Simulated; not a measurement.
**MnO: geometry relaxation (part 2 of 2)**

The same run, continued: MnO (4 atoms in the cell); DFT PBE, scalar-relativistic, plane waves, PAW, spin-polarised; cutoff 420 eV, 6×6×4 k-mesh, Gaussian smearing of 0.1 eV, collinear spins. The structure was made by swapping elements on the sites of another compound; it need not be a known phase. It belongs to a series of runs on one base structure; here: nickel arsenide type (P6_3/mmc, No. 194).

Geometry of the input (Å; fractional positions):
```
3.2195  0.0000  0.0000
-1.6097  2.7882  0.0000
0.0000  0.0000  4.5993
Mn 0.0000  0.0000  0.0000
Mn 0.0000  0.0000  0.5000
O  0.3333  0.6667  0.2500
O  0.6667  0.3333  0.7500
```

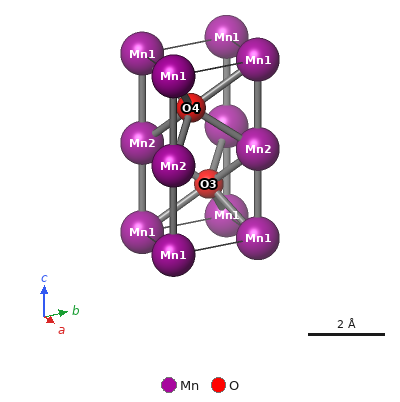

Figure 1. The geometry at step 2 of the log (ball-and-stick view of the cell of the calculation, seen slightly off an axis; atoms are numbered from 1 in the order of the input).

**Log, continued**
```
relax step   4: F+E_penalty+E_count = -8931.81658998 eV  Δ(F+E_penalty+E_count) = -4.307e-2 eV  max|allowed force component| = 1.156e-17 eV/Å  Δτ_max = 0.0000 Å  P = +0.280 GPa  Ω = 42.282 Å³  energy of the carried Pulay correction = -3.993e-3 eV  (7 SCF iters, dr2 threshold 4.00e-7 eV, accepted)
Crystal: 4 atoms, lattice volume = 42.309 Å³
Basis set: ecut = 420 eV, 821 PW (Γ), exchange–correlation on 48×48×64 points (8 copies of the dense FFT grid, shifted against one another)
preconditioner: auto → Kerker (q_TF=auto, 2.725 Å⁻¹)  [metal: Δε(μ)=0.039 eV  Ē_g=11.508 eV  σ=0.100 eV  W_gap=0.22  n_scr=22 (ndim 8)  ℏωp=29.1 eV  f_vac=0.000  D(μ)=3.53/eV (n_scr^D=36)]
spin=Collinear: Kerker preconditioning applied to the charge; magnetization (m = ρ↑ − ρ↓) channel mixes plain (no charge-response kernel on spin).
SCF 5 converged in 5 iterations: F = -8931.817496 eV  dr2 = 3.00e-7
relax step   5: F+E_penalty+E_count = -8931.81749610 eV  Δ(F+E_penalty+E_count) = -9.061e-4 eV  max|allowed force component| = 7.373e-18 eV/Å  Δτ_max = 0.0000 Å  P = -0.011 GPa  Ω = 42.309 Å³  energy of the carried Pulay correction = -4.101e-3 eV  (5 SCF iters, dr2 threshold 4.00e-7 eV, accepted)
Basis set: ecut = 420 eV, 821 PW (Γ), exchange–correlation on 48×48×72 points (8 copies of the dense FFT grid, shifted against one another)
Initial wavefunctions: pseudopotential atomic-orbital guess (no wavefunctions were taken with the density)
preconditioner: auto → Kerker (q_TF=auto, 2.725 Å⁻¹)  [metal: Δε(μ)=0.037 eV  Ē_g=11.510 eV  σ=0.100 eV  W_gap=0.21  n_scr=22 (ndim 8)  ℏωp=29.1 eV  f_vac=0.000  D(μ)=3.59/eV (n_scr^D=36)]
spin=Collinear: Kerker preconditioning applied to the charge; magnetization (m = ρ↑ − ρ↓) channel mixes plain (no charge-response kernel on spin).
SCF 6 converged in 7 iterations: F = -8931.862373 eV  dr2 = 1.07e-9
relax step   6: F+E_penalty+E_count = -8931.86237314 eV  Δ(F+E_penalty+E_count) = -4.488e-2 eV  max|allowed force component| = 7.806e-18 eV/Å  Δτ_max = 0.0000 Å  P = +1.337 GPa  Ω = 42.309 Å³  stress off target by 3.69e0 GPa  SCF on the basis re-selected at this cell (its energy is not comparable with the rows above)  (7 SCF iters)
basis re-selected at this cell: Δ(F+E_penalty+E_count) = -4.488e-2 eV, ΔP = +1.348 GPa vs the last step (what re-selecting the basis moved, of the pressure what is left beyond the Pulay correction that the steps carried, after the strain that the cell walked since its last selection, with what the two solves' SCF thresholds leave and, on support functions, any second-order correction that the steps lacked; it is no measure of the basis error at this ecutwfc). The dense FFT grid was sized anew with the basis: this SCF ran on 24×24×36 points, the steps before it on 24×24×32, so part of this shift can come from that change (see relax.cell in the input reference). This SCF's stress stands 3.69e0 GPa from its target on what of the cell is left free (relax.cell.stress_tol is 4.00e-1 GPa) and its largest allowed force component is 7.81e-18 eV/Å (relax.f_tol is 4.00e-2 eV/Å): not within both, so this SCF does not close the relaxation
Crystal: 4 atoms, lattice volume = 42.809 Å³
Basis set: ecut = 420 eV, 845 PW (Γ), exchange–correlation on 48×48×72 points (8 copies of the dense FFT grid, shifted against one another)
preconditioner: auto → Kerker (q_TF=auto, 2.720 Å⁻¹)  [metal: Δε(μ)=0.025 eV  Ē_g=11.419 eV  σ=0.100 eV  W_gap=0.14  n_scr=22 (ndim 8)  ℏωp=28.9 eV  f_vac=0.000  D(μ)=4.08/eV (n_scr^D=42)]
spin=Collinear: Kerker preconditioning applied to the charge; magnetization (m = ρ↑ − ρ↓) channel mixes plain (no charge-response kernel on spin).
SCF 7 converged in 6 iterations: F = -8931.869260 eV  dr2 = 1.66e-7
relax step   7: F+E_penalty+E_count = -8931.86926006 eV  Δ(F+E_penalty+E_count) = -6.887e-3 eV  max|allowed force component| = 7.806e-18 eV/Å  Δτ_max = 0.0000 Å  P = +0.819 GPa  Ω = 42.809 Å³  energy of the carried Pulay correction = -2.029e-3 eV  (6 SCF iters, dr2 threshold 4.00e-7 eV, accepted)
Crystal: 4 atoms, lattice volume = 43.550 Å³
preconditioner: auto → Kerker (q_TF=auto, 2.712 Å⁻¹)  [metal: Δε(μ)=0.027 eV  Ē_g=11.314 eV  σ=0.100 eV  W_gap=0.15  n_scr=22 (ndim 8)  ℏωp=28.7 eV  f_vac=0.000  D(μ)=3.69/eV (n_scr^D=36)]
spin=Collinear: Kerker preconditioning applied to the charge; magnetization (m = ρ↑ − ρ↓) channel mixes plain (no charge-response kernel on spin).
SCF 8 converged in 7 iterations: F = -8931.870122 eV  dr2 = 1.22e-7
relax step   8: F+E_penalty+E_count = -8931.87012226 eV  Δ(F+E_penalty+E_count) = -8.622e-4 eV  max|allowed force component| = 2.168e-19 eV/Å  Δτ_max = 0.0000 Å  P = +0.027 GPa  Ω = 43.550 Å³  energy of the carried Pulay correction = -5.403e-3 eV  (7 SCF iters, dr2 threshold 4.00e-7 eV, accepted)
iter 1 solved again at ethr=2.97e-8 eV; its pass at ethr=3.10e-3 eV (dr2=1.25e-5 eV) is discarded
SCF iter   1: F=—  HF=-8931.876380 eV  |F-HF|=—  |Δ(HF+E_count)|=         —  Δρ=1.87e-4 (↑1.87e-4 ↓1.72e-4)  dr2=8.22e-6  dr2_m=5.33e-7  M=9.085 μB ∫|m|=9.085 μB  β_m=0.30  ethr=2.97e-8  ⟨swp⟩=3.0  Hψ=8242  notcnv=0
preconditioner: auto → Kerker (q_TF=auto, 2.712 Å⁻¹)  [metal: Δε(μ)=0.033 eV  Ē_g=11.331 eV  σ=0.100 eV  W_gap=0.18  n_scr=22 (ndim 8)  ℏωp=28.7 eV  f_vac=0.000  D(μ)=3.34/eV (n_scr^D=36)]
spin=Collinear: Kerker preconditioning applied to the charge; magnetization (m = ρ↑ − ρ↓) channel mixes plain (no charge-response kernel on spin).
SCF iter   2: F=—  HF=-8931.876403 eV  |F-HF|=—  |Δ(HF+E_count)|=   2.25e-5  Δρ=1.27e-4 (↑1.27e-4 ↓1.14e-4)  dr2=2.97e-6  dr2_m=2.30e-7  M=9.085 μB ∫|m|=9.085 μB  β_m=0.49  ethr=1.96e-8  ⟨swp⟩=2.1  Hψ=1711  notcnv=0
SCF iter   3: F=—  HF=-8931.876422 eV  |F-HF|=—  |Δ(HF+E_count)|=   1.93e-5  Δρ=4.47e-5 (↑4.47e-5 ↓4.15e-5)  dr2=4.08e-7  dr2_m=2.99e-8  M=9.085 μB ∫|m|=9.085 μB  β_m=0.60  ethr=7.07e-9  ⟨swp⟩=2.0  Hψ=1649  notcnv=0
SCF iter   4: F=—  HF=-8931.876425 eV  |F-HF|=—  |Δ(HF+E_count)|=   2.89e-6  Δρ=6.71e-6 (↑6.71e-6 ↓5.86e-6)  dr2=9.23e-9  dr2_m=1.08e-8  M=9.085 μB ∫|m|=9.085 μB  β_m=0.66  ethr=9.71e-10  ⟨swp⟩=2.0  Hψ=1818  notcnv=0
SCF iter   5: F=—  HF=-8931.876422 eV  |F-HF|=—  |Δ(HF+E_count)|=   2.60e-6  Δρ=4.23e-6 (↑3.03e-6 ↓4.23e-6)  dr2=6.48e-9  dr2_m=3.51e-9  M=9.085 μB ∫|m|=9.085 μB  β_m=0.83  ethr=6.10e-12  ⟨swp⟩=4.0  Hψ=3966  notcnv=0
SCF iter   6: F=-8931.876423 eV  HF=-8931.876423 eV  |F-HF|=3.46e-10  |Δ(HF+E_count)|=   6.08e-9  Δρ=8.99e-7 (↑8.99e-7 ↓6.08e-7)  dr2=3.67e-10  dr2_m=9.60e-11  M=9.085 μB ∫|m|=9.085 μB  ethr=6.10e-12  ⟨swp⟩=2.5  Hψ=4198  notcnv=0
SCF 9 converged in 6 iterations: F = -8931.876423 eV  dr2 = 3.67e-10
relax step   9: F+E_penalty+E_count = -8931.87642250 eV  Δ(F+E_penalty+E_count) = -6.300e-3 eV  max|allowed force component| = 2.313e-18 eV/Å  Δτ_max = 0.0000 Å  P = +0.072 GPa  Ω = 43.550 Å³  stress off target by 2.81e-1 GPa  SCF on the basis re-selected at this cell (its energy is not comparable with the rows above)  (6 SCF iters)
basis re-selected at this cell: Δ(F+E_penalty+E_count) = -6.300e-3 eV, ΔP = +0.046 GPa vs the last step (what re-selecting the basis moved, of the pressure what is left beyond the Pulay correction that the steps carried, after the strain that the cell walked since its last selection, with what the two solves' SCF thresholds leave and, on support functions, any second-order correction that the steps lacked; it is no measure of the basis error at this ecutwfc). This SCF's stress stands 2.81e-1 GPa from its target on what of the cell is left free (relax.cell.stress_tol is 4.00e-1 GPa) and its largest allowed force component is 2.31e-18 eV/Å (relax.f_tol is 4.00e-2 eV/Å): within both
SCF converged after 6 iterations
Magnetization: 9.0853 μB (25.5426 up, 16.4574 down)
Absolute magnetization: 9.0853 μB (∫|ρ↑−ρ↓|, with the PAW one-centre terms)
Spin contamination: 0.0317 ħ² per cell (⟨S²⟩ above its minimum at these occupations)
Per-site moments (μB) at R_I (Å): [(3.869673800329224, 0.9151549740836001), (3.869673800329227, 0.9151549740836001), (0.2000846963123294, 0.9151549740836001), (0.20008469631232975, 0.9151549740836001)]
Free energy (F): -8931.876423 eV
Harris-Foulkes:  -8931.876423 eV  (|F-HF|=3.46e-10)
Internal energy: -8931.859708 eV  (E = F + TS)
E sigma→0 (E₀):  -8931.868065 eV
Entropy (-TS):   -0.016715 eV (-4.179 meV/atom)
Fermi energy:    13.362036 eV
--- Per-component energies (eV) ---
  E_band       = -493.616167
  E_kinetic    = 949.403478
  E_local      = -4501.711303  (includes V_loc(G=0)·N_el)
  E_nonlocal   = 603.491576
  E_hartree    = 1809.053085
  E_xc         = -369.501617
  E_vxc        = -472.074301  (∫ρ·V_xc dr)
  E_paw        = -2930.650770  (= ΣΔE_a)
  E_vpaw       = -690.836420  (= ΣTr[D̂ρ^β])
  E_aug_tail   = 0.004802  (compensation charges beyond the density's cutoff)
  E_ewald      = -4491.948959
  E_smearing   = -0.016715  (= −TS)
  E_closure    = -0.000000  (closes the sum)
  Σ components = -8931.876423   (vs F -8931.876423, Δ=0.00e0)
--- Forces (eV/Å), atoms counted from 1 ---
  atom   1  Mn    -0.00000000     0.00000000    -0.00000000
  atom   2  Mn    -0.00000000     0.00000000    -0.00000000
  atom   3  O      0.00000000     0.00000000     0.00000000
  atom   4  O      0.00000000    -0.00000000     0.00000000
  max |Σ_I F_I| component: 1.01e-18 eV/Å
--- Stress (GPa, compression-positive) ---
       -0.032009       0.000000      -0.000000
        0.000000      -0.032009      -0.000000
       -0.000000      -0.000000       0.281169
  P = ⅓ Tr σ = 0.0724 GPa (0.724 kbar)
--- Band table (eV; the first three rows and the last of 42) ---
  k-point 0 ↑: bands = ["-68.0887", "-68.0688", "-36.8900", "-36.8900", "-36.8723", "-36.8723", "-36.8293", "-36.6372", "-6.8532", "-5.9590", "5.0745", "7.5555", "7.5555", "9.2633", "9.4090", "9.8252", "9.8252", "10.3999", "10.3999", "10.4557", "10.4557", "11.5363", "11.5363", "12.4000", "13.0449", "13.4851", "13.4851", "17.5312", "20.6318", "26.5680", "26.5680"]
  k-point 1 ↑: bands = ["-68.0858", "-68.0717", "-36.8874", "-36.8874", "-36.8749", "-36.8749", "-36.8014", "-36.6656", "-6.7344", "-6.1042", "5.4985", "7.7449", "7.7449", "8.1219", "9.1071", "9.1071", "10.0154", "10.4965", "10.4965", "10.8376", "10.8376", "11.8098", "11.8098", "11.9055", "13.2473", "13.2473", "13.9877", "17.0337", "21.2774", "25.6370", "26.9507"]
  k-point 2 ↑: bands = ["-68.0788", "-68.0788", "-36.8812", "-36.8812", "-36.8812", "-36.8812", "-36.7337", "-36.7337", "-6.4323", "-6.4323", "6.6317", "6.6317", "8.2891", "8.2891", "8.2891", "8.2891", "10.7247", "10.7247", "10.7247", "10.7247", "10.8973", "10.8973", "12.5999", "12.5999", "12.5999", "12.5999", "15.6672", "15.6672", "23.0485", "23.0485", "28.0195"]
  k-point 20 ↓: bands = ["-63.5180", "-63.5180", "-32.4192", "-32.4192", "-32.4177", "-32.4177", "-32.3626", "-32.3626", "-5.4248", "-5.4248", "7.1900", "7.1900", "7.7697", "7.7697", "8.3585", "8.3585", "14.5492", "14.5492", "14.9683", "14.9683", "15.3481", "15.3481", "15.4953", "15.4953", "17.0521", "17.0521", "21.6804", "21.6804", "22.4255", "22.4255", "23.0782"]
--- Relaxed structure (7 steps of the walk, 7 accepted, 2 SCFs on fresh bases) ---
  F+E_penalty+E_count = -8931.87642250 eV   max|allowed force component| = 2.313e-18 eV/Å   (the final SCF, on the basis selected at the relaxed cell)
  cell:  # Å, volume = 43.5496 Å³
    - [3.0659719416056053, 0.0, 0.0]
    - [-1.5329859708028026, 2.6552095887207536, 0.0]
    - [0.0, 0.0, 5.3495462077056235]
  atoms:
    - { symbol: Mn, position: [3.1352856116869666e-34, 4.856856413404518e-36, -1.6357291547921331e-37] }
    - { symbol: Mn, position: [2.542772244165859e-34, -7.501144905147072e-35, 0.5] }
    - { symbol: O, position: [0.33333333333333326, 0.6666666666666665, 0.25] }
    - { symbol: O, position: [0.6666666666666665, 0.33333333333333326, 0.75] }
--- Löwdin populations: 4 sites ---
  site symbol       q [e]    m [muB]
     0     Mn     13.8981     4.2827
     1     Mn     13.8981     4.2827
     2      O      6.9867     0.2441
     3      O      6.9867     0.2441
  spilling = 0.005484 (of n_electrons = 42.000000)
```

**File populations.tsv**
```
# site	symbol	l	j	q_up	q_dn
# orbitals = lowdin
# n_electrons = 42.000000
# spilling = 0.005484
0	Mn	0_3S	-	0.999595	0.999600
0	Mn	0_4S	-	0.252324	0.201645
0	Mn	1_3P	-	2.998719	2.997635
0	Mn	2_3D	-	4.839792	0.608813
1	Mn	0_3S	-	0.999595	0.999600
1	Mn	0_4S	-	0.252324	0.201645
1	Mn	1_3P	-	2.998719	2.997635
1	Mn	2_3D	-	4.839792	0.608813
2	O	0_2S	-	0.950414	0.903107
2	O	1_2P	-	2.664975	2.468211
3	O	0_2S	-	0.950414	0.903107
3	O	1_2P	-	2.664975	2.468211
```

**Trajectory as extended XYZ (Å, eV, eV/Å), 9 frames, from step=1 to step=9**
```
4
Lattice="3.2195 0.0000 0.0000 -1.6097 2.7882 0.0000 0.0000 0.0000 4.5993" Properties=species:S:1:pos:R:3:forces:R:3 step=1 energy=-8931.10520 pressure_GPa=11.41
Mn    0.0000    0.0000    0.0000    0.0000   0.0000   0.0000
Mn    0.0000    0.0000    2.2996    0.0000   0.0000   0.0000
O     0.0000    1.8588    1.1498    0.0000   0.0000   0.0000
O     1.6097    0.9294    3.4495    0.0000   0.0000   0.0000
4
Lattice="3.1667 0.0000 0.0000 -1.5834 2.7425 0.0000 0.0000 0.0000 4.8234" Properties=species:S:1:pos:R:3:forces:R:3 step=2 energy=-8931.55500 pressure_GPa=5.84
Mn    0.0000    0.0000    0.0000    0.0000   0.0000   0.0000
Mn    0.0000    0.0000    2.4117    0.0000   0.0000   0.0000
O     0.0000    1.8283    1.2059    0.0000   0.0000   0.0000
O     1.5834    0.9142    3.6176    0.0000   0.0000   0.0000
4
Lattice="3.1098 0.0000 0.0000 -1.5549 2.6932 0.0000 0.0000 0.0000 5.0478" Properties=species:S:1:pos:R:3:forces:R:3 step=3 energy=-8931.77352 pressure_GPa=1.79
Mn    0.0000    0.0000    0.0000    0.0000   0.0000   0.0000
Mn    0.0000    0.0000    2.5239    0.0000   0.0000   0.0000
O     0.0000    1.7954    1.2619    0.0000   0.0000   0.0000
O     1.5549    0.8977    3.7858    0.0000   0.0000   0.0000
4
Lattice="3.0690 0.0000 0.0000 -1.5345 2.6579 0.0000 0.0000 0.0000 5.1835" Properties=species:S:1:pos:R:3:forces:R:3 step=4 energy=-8931.81659 pressure_GPa=0.28
Mn    0.0000    0.0000    0.0000    0.0000   0.0000   0.0000
Mn    0.0000    0.0000    2.5918    0.0000   0.0000   0.0000
O     0.0000    1.7719    1.2959    0.0000   0.0000   0.0000
O     1.5345    0.8860    3.8877    0.0000   0.0000   0.0000
4
Lattice="3.0625 0.0000 0.0000 -1.5312 2.6522 0.0000 0.0000 0.0000 5.2090" Properties=species:S:1:pos:R:3:forces:R:3 step=5 energy=-8931.81750 pressure_GPa=-0.01
Mn    0.0000    0.0000    0.0000    0.0000   0.0000   0.0000
Mn    0.0000    0.0000    2.6045    0.0000   0.0000   0.0000
O     0.0000    1.7681    1.3023    0.0000   0.0000   0.0000
O     1.5312    0.8841    3.9068    0.0000   0.0000   0.0000
4
Lattice="3.0625 0.0000 0.0000 -1.5312 2.6522 0.0000 0.0000 0.0000 5.2090" Properties=species:S:1:pos:R:3:forces:R:3 step=6 energy=-8931.86237 pressure_GPa=1.34
Mn    0.0000    0.0000    0.0000    0.0000   0.0000   0.0000
Mn    0.0000    0.0000    2.6045    0.0000   0.0000   0.0000
O     0.0000    1.7681    1.3023    0.0000   0.0000   0.0000
O     1.5312    0.8841    3.9068    0.0000   0.0000   0.0000
4
Lattice="3.0600 0.0000 0.0000 -1.5300 2.6501 0.0000 0.0000 0.0000 5.2790" Properties=species:S:1:pos:R:3:forces:R:3 step=7 energy=-8931.86926 pressure_GPa=0.82
Mn    0.0000    0.0000    0.0000    0.0000   0.0000   0.0000
Mn    0.0000    0.0000    2.6395    0.0000   0.0000   0.0000
O     0.0000    1.7667    1.3198    0.0000   0.0000   0.0000
O     1.5300    0.8834    3.9593    0.0000   0.0000   0.0000
4
Lattice="3.0660 0.0000 0.0000 -1.5330 2.6552 0.0000 0.0000 0.0000 5.3495" Properties=species:S:1:pos:R:3:forces:R:3 step=8 energy=-8931.87012 pressure_GPa=0.03
Mn    0.0000    0.0000    0.0000    0.0000   0.0000   0.0000
Mn    0.0000    0.0000    2.6748    0.0000   0.0000   0.0000
O     0.0000    1.7701    1.3374    0.0000   0.0000   0.0000
O     1.5330    0.8851    4.0122    0.0000   0.0000   0.0000
4
Lattice="3.0660 0.0000 0.0000 -1.5330 2.6552 0.0000 0.0000 0.0000 5.3495" Properties=species:S:1:pos:R:3:forces:R:3 step=9 energy=-8931.87642 pressure_GPa=0.07
Mn    0.0000    0.0000    0.0000    0.0000   0.0000   0.0000
Mn    0.0000    0.0000    2.6748    0.0000   0.0000   0.0000
O     0.0000    1.7701    1.3374    0.0000   0.0000   0.0000
O     1.5330    0.8851    4.0122    0.0000   0.0000   0.0000
```

**Key numbers**

```json
{"quantity": "outcome", "value": "converged"}
{"quantity": "space group (tolerance 0.01 Å)", "value": "P6₃/mmc (194)"}
{"quantity": "electrons treated", "value": "42"}
{"quantity": "free energy", "value": "−8931.8764 eV"}
{"quantity": "Fermi energy", "value": "13.362 eV"}
{"quantity": "gap on the k-point mesh", "value": "none (metallic)"}
{"quantity": "net moment of the cell", "value": "9.09 μB"}
{"quantity": "integrated absolute moment", "value": "9.09 μB"}
{"quantity": "pressure", "value": "0.07 GPa"}
{"quantity": "final volume", "value": "43.55 Å³"}
{"quantity": "largest force (length of the vector) at the end", "value": "under 0.001 eV/Å"}
{"quantity": "final cell", "value": "a = 3.066 Å, b = 3.066 Å, c = 5.350 Å, α = 90.00°, β = 90.00°, γ = 120.00°"}
{"quantity": "hardware", "value": "1 thread of Intel Xeon @ 2.50GHz (Skylake/Cascade Lake), 192 GiB of memory available, shared host"}
{"quantity": "wall time", "value": "38 s"}
{"quantity": "peak memory", "value": "0.4 GiB"}
```
